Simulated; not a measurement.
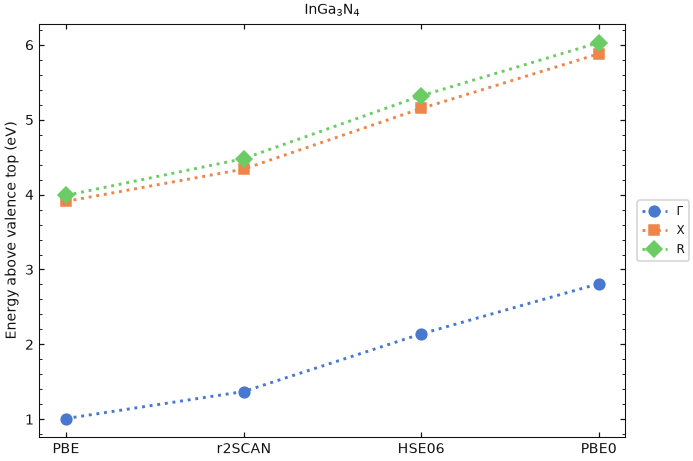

Lowest conduction level at each named k point, counted from the valence-band top at Γ, by several methods on one cell of InGa3N4 (ordered alloy on zincblende lattice), space group P-43m, 8 atoms in the cell, relaxed with r2SCAN; cubic a = 4.623 Å. All runs are without spin-orbit coupling and carry no moments. The cell is at 5 GPa in PBE.

Does HSE06 shift these levels rigidly from PBE?

Answer. The shifts are +1.13 eV at Γ, +1.24 eV at X and +1.33 eV at R, and at points that aren't plotted +1.44 eV (M): over the named points that both runs hold, a spread of 0.31 eV on a mean of 1.28 eV, so one shift describes them only roughly.

How do the methods rank at Γ?

Answer. From low to high: PBE 1.01, r2SCAN 1.37, HSE06 2.14, PBE0 2.81 eV.

Do the methods agree on which of these conduction levels is lowest?

Answer. Yes: all put it at Γ.

```
method  program  Γ (eV)  X (eV)  R (eV)
   PBE  unnamed    1.01    3.91    3.99
r2SCAN  unnamed    1.37    4.34    4.48
 HSE06  unnamed    2.14    5.15    5.32
  PBE0  unnamed    2.81    5.88    6.03
```

Settings. PBE: built-in PAW set, 6×6×6 k mesh, 420 eV cutoff, Fermi-Dirac smearing of 0.02 eV. r2SCAN: built-in PAW set, 6×6×6 k mesh, 500 eV cutoff, fixed occupations. HSE06: built-in PAW set, 4×4×4 k mesh, 420 eV cutoff, fixed occupations. PBE0: built-in PAW set, 4×4×4 k mesh, 420 eV cutoff, fixed occupations.

The cell was built by a generator and needn't be a form met in nature. r2SCAN, HSE06 and PBE0: the PAW data sets were made with another functional. LDA, GGA and most meta-GGA functionals understate gaps. HSE06 and PBE0: the k mesh is thin for exact exchange.

Wall times with 8 atoms in the input: PBE band structure, 2.6 s; r2SCAN single point, 3.3 s; PBE0 single point, 33 s; HSE06 single point, 36 s. They ran on 4 threads of Intel Xeon 6975P-C (Granite Rapids). Launch command: `dft run input.yaml --threads 4 --pin off --max-ram 6451MiB --backend cpu --events-out ev --progress --plain --runs-dir out`. Each time covers all that its run computed. The hosts were shared, and the program was a development build.
